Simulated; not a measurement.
## Sn2O3: geometry relaxation (part 3 of 3)

Continued. System: Sn2O3 (P4/mmm, 10 atoms in the cell). Method: DFT PBE, scalar-relativistic, plane waves, PAW, no spin polarisation; cutoff 420 eV, 4×4×4 k-mesh, Gaussian smearing of 0.1 eV. The structure was made by a generator, so it may or may not be a known phase.

Geometry of the input (Å; fractional positions):
```
6.5643  0.0000  0.0000
0.0000  6.5643  0.0000
0.0000  0.0000  4.5686
Sn 0.3349  0.0000  0.5000
Sn 0.6651  0.0000  0.5000
Sn 0.0000  0.3349  0.5000
Sn 0.0000  0.6651  0.5000
O  0.8075  0.8075  0.5000
O  0.1925  0.1925  0.5000
O  0.1925  0.8075  0.5000
O  0.8075  0.1925  0.5000
O  0.0000  0.5000  0.0000
O  0.5000  0.0000  0.0000
```

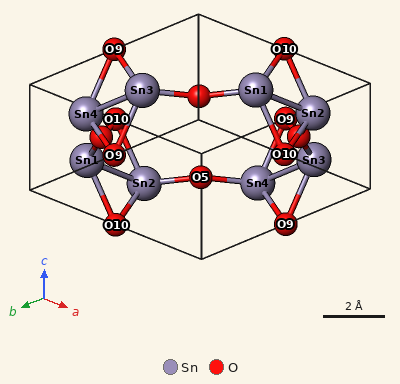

The geometry at step 9 of the log (ball-and-stick view of the cell of the calculation, seen at an oblique angle; atoms are numbered from 1 in the order of the input).

## Trajectory as extended XYZ, continued
```
10
Lattice="6.8841 0.0000 0.0000 0.0000 6.8841 0.0000 0.0000 0.0000 4.5420" Properties=species:S:1:pos:R:3:forces:R:3 step=2 energy=-27479.70126 pressure_GPa=47.43
Sn    2.3720    0.0000    2.2710    1.4067   0.0000   0.0000
Sn    4.5121    0.0000    2.2710   -1.4067   0.0000   0.0000
Sn    0.0000    2.3720    2.2710    0.0000   1.4067   0.0000
Sn    0.0000    4.5121    2.2710    0.0000  -1.4067   0.0000
O     5.5263    5.5263    2.2710   -1.7911  -1.7911   0.0000
O     1.3578    1.3578    2.2710    1.7911   1.7911   0.0000
O     1.3578    5.5263    2.2710    1.7911  -1.7911   0.0000
O     5.5263    1.3578    2.2710   -1.7911   1.7911   0.0000
O     0.0000    3.4420    0.0000    0.0000   0.0000   0.0000
O     3.4420    0.0000    0.0000    0.0000   0.0000   0.0000
10
Lattice="7.2039 0.0000 0.0000 0.0000 7.2039 0.0000 0.0000 0.0000 4.4746" Properties=species:S:1:pos:R:3:forces:R:3 step=3 energy=-27486.95006 pressure_GPa=25.67
Sn    2.4437    0.0000    2.2373    3.6591   0.0000   0.0000
Sn    4.7602    0.0000    2.2373   -3.6591   0.0000   0.0000
Sn    0.0000    2.4437    2.2373    0.0000   3.6591   0.0000
Sn    0.0000    4.7602    2.2373    0.0000  -3.6591   0.0000
O     5.7781    5.7781    2.2373   -1.3185  -1.3185   0.0000
O     1.4258    1.4258    2.2373    1.3185   1.3185   0.0000
O     1.4258    5.7781    2.2373    1.3185  -1.3185   0.0000
O     5.7781    1.4258    2.2373   -1.3185   1.3185   0.0000
O     0.0000    3.6020    0.0000    0.0000   0.0000   0.0000
O     3.6020    0.0000    0.0000    0.0000   0.0000   0.0000
10
Lattice="7.5245 0.0000 0.0000 0.0000 7.5245 0.0000 0.0000 0.0000 4.2663" Properties=species:S:1:pos:R:3:forces:R:3 step=4 energy=-27491.73413 pressure_GPa=10.54
Sn    2.5512    0.0000    2.1332    1.0262   0.0000   0.0000
Sn    4.9733    0.0000    2.1332   -1.0262   0.0000   0.0000
Sn    0.0000    2.5512    2.1332    0.0000   1.0262   0.0000
Sn    0.0000    4.9733    2.1332    0.0000  -1.0262   0.0000
O     5.9871    5.9871    2.1332   -0.6055  -0.6055   0.0000
O     1.5374    1.5374    2.1332    0.6055   0.6055   0.0000
O     1.5374    5.9871    2.1332    0.6055  -0.6055   0.0000
O     5.9871    1.5374    2.1332   -0.6055   0.6055   0.0000
O     0.0000    3.7623    0.0000    0.0000   0.0000   0.0000
O     3.7623    0.0000    0.0000    0.0000   0.0000   0.0000
10
Lattice="7.7551 0.0000 0.0000 0.0000 7.7551 0.0000 0.0000 0.0000 4.0449" Properties=species:S:1:pos:R:3:forces:R:3 step=5 energy=-27493.35566 pressure_GPa=3.63
Sn    2.6220    0.0000    2.0224   -0.1882   0.0000   0.0000
Sn    5.1331    0.0000    2.0224    0.1882   0.0000   0.0000
Sn    0.0000    2.6220    2.0224    0.0000  -0.1882   0.0000
Sn    0.0000    5.1331    2.0224    0.0000   0.1882   0.0000
O     6.1241    6.1241    2.0224   -0.1494  -0.1494   0.0000
O     1.6310    1.6310    2.0224    0.1494   0.1494   0.0000
O     1.6310    6.1241    2.0224    0.1494  -0.1494   0.0000
O     6.1241    1.6310    2.0224   -0.1494   0.1494   0.0000
O     0.0000    3.8776    0.0000    0.0000   0.0000   0.0000
O     3.8776    0.0000    0.0000    0.0000   0.0000   0.0000
10
Lattice="7.9972 0.0000 0.0000 0.0000 7.9972 0.0000 0.0000 0.0000 3.8781" Properties=species:S:1:pos:R:3:forces:R:3 step=6 energy=-27493.55643 pressure_GPa=-0.54
Sn    2.6938    0.0000    1.9390   -0.5393   0.0000   0.0000
Sn    5.3034    0.0000    1.9390    0.5393   0.0000   0.0000
Sn    0.0000    2.6938    1.9390    0.0000  -0.5393   0.0000
Sn    0.0000    5.3034    1.9390    0.0000   0.5393   0.0000
O     6.4235    6.4235    1.9390   -0.2617  -0.2617   0.0000
O     1.5737    1.5737    1.9390    0.2617   0.2617   0.0000
O     1.5737    6.4235    1.9390    0.2617  -0.2617   0.0000
O     6.4235    1.5737    1.9390   -0.2617   0.2617   0.0000
O     0.0000    3.9986    0.0000    0.0000   0.0000   0.0000
O     3.9986    0.0000    0.0000    0.0000   0.0000   0.0000
10
Lattice="7.9426 0.0000 0.0000 0.0000 7.9426 0.0000 0.0000 0.0000 3.8815" Properties=species:S:1:pos:R:3:forces:R:3 step=7 energy=-27493.69541 pressure_GPa=0.06
Sn    2.6682    0.0000    1.9408   -0.4295   0.0000   0.0000
Sn    5.2744    0.0000    1.9408    0.4295   0.0000   0.0000
Sn    0.0000    2.6682    1.9408    0.0000  -0.4295   0.0000
Sn    0.0000    5.2744    1.9408    0.0000   0.4295   0.0000
O     6.2886    6.2886    1.9408   -0.0303  -0.0303   0.0000
O     1.6540    1.6540    1.9408    0.0303   0.0303   0.0000
O     1.6540    6.2886    1.9408    0.0303  -0.0303   0.0000
O     6.2886    1.6540    1.9408   -0.0303   0.0303   0.0000
O     0.0000    3.9713    0.0000    0.0000   0.0000   0.0000
O     3.9713    0.0000    0.0000    0.0000   0.0000   0.0000
10
Lattice="7.9721 0.0000 0.0000 0.0000 7.9721 0.0000 0.0000 0.0000 3.8645" Properties=species:S:1:pos:R:3:forces:R:3 step=8 energy=-27493.69667 pressure_GPa=-0.62
Sn    2.6495    0.0000    1.9322    0.4051   0.0000   0.0000
Sn    5.3226    0.0000    1.9322   -0.4051   0.0000   0.0000
Sn    0.0000    2.6495    1.9322    0.0000   0.4051   0.0000
Sn    0.0000    5.3226    1.9322    0.0000  -0.4051   0.0000
O     6.2916    6.2916    1.9322    0.0057   0.0057   0.0000
O     1.6805    1.6805    1.9322   -0.0057  -0.0057   0.0000
O     1.6805    6.2916    1.9322   -0.0057   0.0057   0.0000
O     6.2916    1.6805    1.9322    0.0057  -0.0057   0.0000
O     0.0000    3.9861    0.0000    0.0000   0.0000   0.0000
O     3.9861    0.0000    0.0000    0.0000   0.0000   0.0000
10
Lattice="7.9522 0.0000 0.0000 0.0000 7.9522 0.0000 0.0000 0.0000 3.8277" Properties=species:S:1:pos:R:3:forces:R:3 step=9 energy=-27493.72027 pressure_GPa=0.67
Sn    2.6524    0.0000    1.9138    0.0808   0.0000   0.0000
Sn    5.2998    0.0000    1.9138   -0.0808   0.0000   0.0000
Sn    0.0000    2.6524    1.9138    0.0000   0.0808   0.0000
Sn    0.0000    5.2998    1.9138    0.0000  -0.0808   0.0000
O     6.2838    6.2838    1.9138   -0.0340  -0.0340   0.0000
O     1.6684    1.6684    1.9138    0.0340   0.0340   0.0000
O     1.6684    6.2838    1.9138    0.0340  -0.0340   0.0000
O     6.2838    1.6684    1.9138   -0.0340   0.0340   0.0000
O     0.0000    3.9761    0.0000    0.0000   0.0000   0.0000
O     3.9761    0.0000    0.0000    0.0000   0.0000   0.0000
10
Lattice="7.9548 0.0000 0.0000 0.0000 7.9548 0.0000 0.0000 0.0000 3.8531" Properties=species:S:1:pos:R:3:forces:R:3 step=10 energy=-27493.71762 pressure_GPa=0.01
Sn    2.6562    0.0000    1.9265   -0.0074   0.0000   0.0000
Sn    5.2986    0.0000    1.9265    0.0074   0.0000   0.0000
Sn    0.0000    2.6562    1.9265    0.0000  -0.0074   0.0000
Sn    0.0000    5.2986    1.9265    0.0000   0.0074   0.0000
O     6.2809    6.2809    1.9265    0.0029   0.0029   0.0000
O     1.6739    1.6739    1.9265   -0.0029  -0.0029   0.0000
O     1.6739    6.2809    1.9265   -0.0029   0.0029   0.0000
O     6.2809    1.6739    1.9265    0.0029  -0.0029   0.0000
O     0.0000    3.9774    0.0000    0.0000   0.0000   0.0000
O     3.9774    0.0000    0.0000    0.0000   0.0000   0.0000
10
Lattice="7.9548 0.0000 0.0000 0.0000 7.9548 0.0000 0.0000 0.0000 3.8531" Properties=species:S:1:pos:R:3:forces:R:3 step=11 energy=-27495.22976 pressure_GPa=5.28
Sn    2.6562    0.0000    1.9265   -0.0764   0.0000   0.0000
Sn    5.2986    0.0000    1.9265    0.0764   0.0000   0.0000
Sn    0.0000    2.6562    1.9265    0.0000  -0.0764   0.0000
Sn    0.0000    5.2986    1.9265    0.0000   0.0764   0.0000
O     6.2809    6.2809    1.9265    0.0233   0.0233   0.0000
O     1.6739    1.6739    1.9265   -0.0233  -0.0233   0.0000
O     1.6739    6.2809    1.9265   -0.0233   0.0233   0.0000
O     6.2809    1.6739    1.9265    0.0233  -0.0233   0.0000
O     0.0000    3.9774    0.0000    0.0000   0.0000   0.0000
O     3.9774    0.0000    0.0000    0.0000   0.0000   0.0000
10
Lattice="8.2830 0.0000 0.0000 0.0000 8.2830 0.0000 0.0000 0.0000 3.7248" Properties=species:S:1:pos:R:3:forces:R:3 step=12 energy=-27495.75288 pressure_GPa=1.26
Sn    2.7261    0.0000    1.8624   -0.0507   0.0000   0.0000
Sn    5.5569    0.0000    1.8624    0.0507   0.0000   0.0000
Sn    0.0000    2.7261    1.8624    0.0000  -0.0507   0.0000
Sn    0.0000    5.5569    1.8624    0.0000   0.0507   0.0000
O     6.6100    6.6100    1.8624    0.0895   0.0895   0.0000
O     1.6730    1.6730    1.8624   -0.0895  -0.0895   0.0000
O     1.6730    6.6100    1.8624   -0.0895   0.0895   0.0000
O     6.6100    1.6730    1.8624    0.0895  -0.0895   0.0000
O     0.0000    4.1415    0.0000    0.0000   0.0000   0.0000
O     4.1415    0.0000    0.0000    0.0000   0.0000   0.0000
10
Lattice="8.4210 0.0000 0.0000 0.0000 8.4210 0.0000 0.0000 0.0000 3.7194" Properties=species:S:1:pos:R:3:forces:R:3 step=13 energy=-27495.75900 pressure_GPa=-0.16
Sn    2.7387    0.0000    1.8597    0.3710   0.0000   0.0000
Sn    5.6823    0.0000    1.8597   -0.3710   0.0000   0.0000
Sn    0.0000    2.7387    1.8597    0.0000   0.3710   0.0000
Sn    0.0000    5.6823    1.8597    0.0000  -0.3710   0.0000
O     6.7644    6.7644    1.8597    0.0350   0.0350   0.0000
O     1.6566    1.6566    1.8597   -0.0350  -0.0350   0.0000
O     1.6566    6.7644    1.8597   -0.0350   0.0350   0.0000
O     6.7644    1.6566    1.8597    0.0350  -0.0350   0.0000
O     0.0000    4.2105    0.0000    0.0000   0.0000   0.0000
O     4.2105    0.0000    0.0000    0.0000   0.0000   0.0000
10
Lattice="8.4026 0.0000 0.0000 0.0000 8.4026 0.0000 0.0000 0.0000 3.7198" Properties=species:S:1:pos:R:3:forces:R:3 step=14 energy=-27495.77852 pressure_GPa=-0.06
Sn    2.7525    0.0000    1.8599   -0.0581   0.0000   0.0000
Sn    5.6501    0.0000    1.8599    0.0581   0.0000   0.0000
Sn    0.0000    2.7525    1.8599    0.0000  -0.0581   0.0000
Sn    0.0000    5.6501    1.8599    0.0000   0.0581   0.0000
O     6.7641    6.7641    1.8599   -0.0050  -0.0050   0.0000
O     1.6385    1.6385    1.8599    0.0050   0.0050   0.0000
O     1.6385    6.7641    1.8599    0.0050  -0.0050   0.0000
O     6.7641    1.6385    1.8599   -0.0050   0.0050   0.0000
O     0.0000    4.2013    0.0000    0.0000   0.0000   0.0000
O     4.2013    0.0000    0.0000    0.0000   0.0000   0.0000
10
Lattice="8.3894 0.0000 0.0000 0.0000 8.3894 0.0000 0.0000 0.0000 3.7308" Properties=species:S:1:pos:R:3:forces:R:3 step=15 energy=-27495.77950 pressure_GPa=0.04
Sn    2.7483    0.0000    1.8654    0.0194   0.0000   0.0000
Sn    5.6412    0.0000    1.8654   -0.0194   0.0000   0.0000
Sn    0.0000    2.7483    1.8654    0.0000   0.0194   0.0000
Sn    0.0000    5.6412    1.8654    0.0000  -0.0194   0.0000
O     6.7511    6.7511    1.8654   -0.0055  -0.0055   0.0000
O     1.6384    1.6384    1.8654    0.0055   0.0055   0.0000
O     1.6384    6.7511    1.8654    0.0055  -0.0055   0.0000
O     6.7511    1.6384    1.8654   -0.0055   0.0055   0.0000
O     0.0000    4.1947    0.0000    0.0000   0.0000   0.0000
O     4.1947    0.0000    0.0000    0.0000   0.0000   0.0000
10
Lattice="8.3894 0.0000 0.0000 0.0000 8.3894 0.0000 0.0000 0.0000 3.7308" Properties=species:S:1:pos:R:3:forces:R:3 step=16 energy=-27495.85893 pressure_GPa=0.15
Sn    2.7483    0.0000    1.8654    0.0217   0.0000   0.0000
Sn    5.6412    0.0000    1.8654   -0.0217   0.0000   0.0000
Sn    0.0000    2.7483    1.8654    0.0000   0.0217   0.0000
Sn    0.0000    5.6412    1.8654    0.0000  -0.0217   0.0000
O     6.7511    6.7511    1.8654   -0.0028  -0.0028   0.0000
O     1.6384    1.6384    1.8654    0.0028   0.0028   0.0000
O     1.6384    6.7511    1.8654    0.0028  -0.0028   0.0000
O     6.7511    1.6384    1.8654   -0.0028   0.0028   0.0000
O     0.0000    4.1947    0.0000    0.0000   0.0000   0.0000
O     4.1947    0.0000    0.0000    0.0000   0.0000   0.0000
```

## Summary

- outcome: converged
- space group (tolerance 0.01 Å): P4/mmm (123)
- electrons treated: 92
- free energy: −27495.8589 eV
- Fermi energy: 3.393 eV
- gap on the k-point mesh: none (metallic)
- pressure: 0.15 GPa
- final volume: 262.58 Å³
- largest force (length of the vector) at the end: 0.022 eV/Å
- final cell: a = 8.389 Å, b = 8.389 Å, c = 3.731 Å, α = 90.00°, β = 90.00°, γ = 90.00°
- hardware: 1 thread of Arm Neoverse V1, 24 GiB of memory available, shared host
- wall time: 5.2 min
- peak memory: 0.52 GiB
